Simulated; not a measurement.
System: CdF₂, space group P6_3mc (No. 186) (cell built by us, not taken from a database).

Input of the run:
```
crystal:
  lattice:
    - [3.6622279923, 0.0, 0.0]
    - [-1.8311139961, 3.1715824758, 0.0]
    - [0.0, 0.0, 7.1240313195]
  atoms:
    - { symbol: Cd, position: [0.6666666667, 0.3333333333, 0.6653378722] }
    - { symbol: Cd, position: [0.3333333333, 0.6666666667, 0.1653378722] }
    - { symbol: F, position: [0.0, 0.0, 0.7760958285] }
    - { symbol: F, position: [0.3333333333, 0.6666666667, 0.5247952795] }
    - { symbol: F, position: [0.6666666667, 0.3333333333, 0.0247952795] }
    - { symbol: F, position: [0.0, 0.0, 0.2760958285] }
basis:
  ecutwfc: 420
kpoints:
  mp_grid: { grid: [6, 6, 4] }
hamiltonian:
  xc: pbe
  dispersion: d3bj
scf:
  occupations: { method: fixed }
output:
  eigenvalues: true
phonons:
  method: dfpt
  dielectric: true
  rigid_motions: translations
  eigenvectors: true
  qmesh: [2, 2, 1]
  temperatures: { t_max: 1000, t_step: 100 }
  qpath:
    path:
      - [[0.0, 0.0, 0.0], [0.5, 0.0, 0.0], [0.33333333, 0.33333333, 0.0], [0.0, 0.0, 0.0], [0.0, 0.0, 0.5], [0.5, 0.0, 0.5], [0.33333333, 0.33333333, 0.5], [0.0, 0.0, 0.5]]
      - [[0.5, 0.0, 0.5], [0.5, 0.0, 0.0]]
      - [[0.33333333, 0.33333333, 0.5], [0.33333333, 0.33333333, 0.0]]
    npoints: 8
```

Run as:
```bash
dft run input.yaml --threads 1 --pin off --max-ram 2560MiB --backend cpu --events-out ev --progress --plain --runs-dir out
```

Computed with an electronic-structure code: harmonic phonon frequencies at the irreducible points of a q mesh with atoms at rest in the given cell, q in fractions of the reciprocal cell vectors, no long-range term at q = 0, imaginary frequencies are negative, the first points where there are many; plane waves with PAW datasets. Level: PBE with D3(BJ), no spin polarisation.

| setting | value |
| --- | --- |
| wave cutoff | 420 eV |
| k mesh | 6×6×4 |
| occupations | fixed |
| pressure | 0 GPa |
| phonon method | linear response |
| q mesh | 2×2×1 |

Describe the result: the phonon frequencies at several wave vectors (in fractions of the reciprocal vectors of the given cell).

No frequency is imaginary, so the structure is stable to these displacements at the wave vectors computed. The highest mode among the wave vectors computed lies at 379.7 cm⁻¹, at (0 −0.5 0) (at the zone centre itself the field of polar modes is left out).

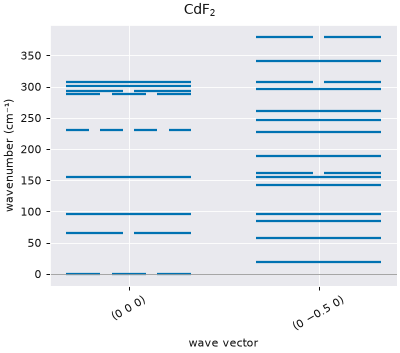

Imaginary frequencies are drawn as negative.

The PBE+D3(BJ) phonon run behind this took 5.6 min of wall time on one thread of Intel Xeon at 2.7 GHz, with a peak memory of 0.99 GiB. The host was shared with other jobs. The program was a development build.
